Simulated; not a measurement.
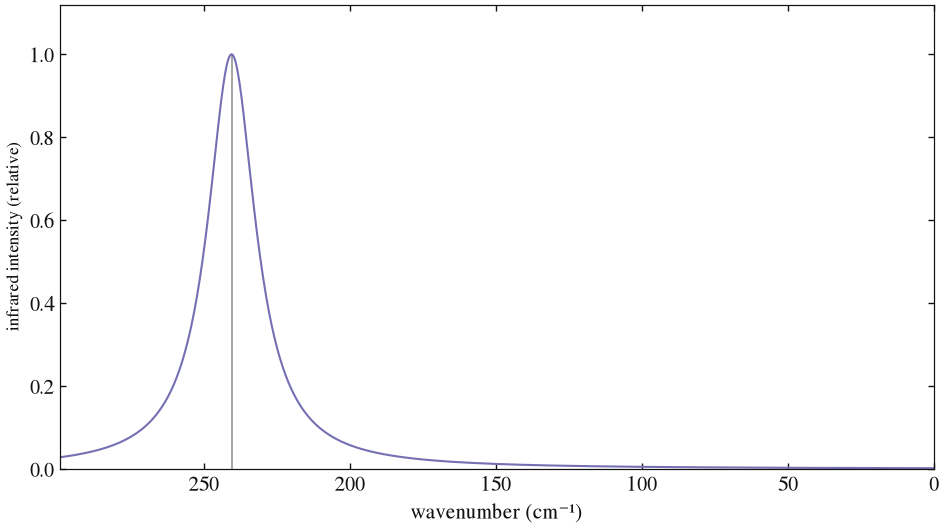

How it was computed, with an electronic-structure code: perturbation theory at the zone centre of a relaxed insulator, optical modes (intensities summed over a level), dielectric tensors and Born charges, a negative frequency is imaginary, spin-unpolarised plane waves. Level: PBEsol.

| setting | value |
| --- | --- |
| periodic directions | 3 |
| potentials | PAW |
| wave cutoff | 420 eV |
| k mesh | 9×9×4 |

Starting cell:
```xyz
4
Lattice="3.4825 0.0000 0.0000 -1.7412 3.0159 0.0000 0.0000 0.0000 5.4983" Properties=species:S:1:pos:R:3 pbc="T T T"
Be    0.0000    0.0000    0.0000
Be    0.0000    0.0000    2.7492
Se    0.0000    2.0106    1.3746
Se    1.7412    1.0053    4.1238
```

**Figure.** Infrared spectrum of the zone-centre phonons for BeSe, space group P6_3/mmc (No. 194) (cell built by us, not taken from a database). Lines are broadened by Lorentzians of 20 cm⁻¹ full width; the spectrum is scaled to its strongest line. These are zero-field (TO) frequencies; inactive modes don't show. Modes with imaginary frequency are left out of the spectrum.

One mode is imaginary, the softest at 171.8i cm⁻¹, so the structure is dynamically unstable. The strongest infrared line is at 240.4 cm⁻¹, the only infrared-active level among the modes of real frequency.

Limits of the calculation: response not fully shown to be converged on the k mesh.

Input file:
```
crystal:
  lattice:
    - [3.4824637657, 0.0, 0.0]
    - [-1.7412318829, 3.0159020888, 0.0]
    - [0.0, 0.0, 5.4983404611]
  atoms:
    - { symbol: Be, position: [0.0, 0.0, 0.0] }
    - { symbol: Be, position: [0.0, 0.0, 0.5] }
    - { symbol: Se, position: [0.3333333333, 0.6666666667, 0.25] }
    - { symbol: Se, position: [0.6666666667, 0.3333333333, 0.75] }
kpoints:
  mp_grid: { grid: [9, 9, 4] }
hamiltonian:
  xc: pbesol
scf:
  occupations: { method: fixed }
phonons:
  method: dfpt
  dielectric: true
  qpoints: [[0, 0, 0]]
  rigid_motions: translations
```

Command:
```bash
dft run input.yaml --threads 2 --pin off --max-ram 2211MiB --backend cpu --events-out ev --progress --plain --runs-dir out
```

Timing: the PBEsol phonon run behind this took 1.8 min (wall time) on 2 threads of Arm Neoverse V1, with a peak memory of 0.85 GiB. The host was shared, and the program was a development build.
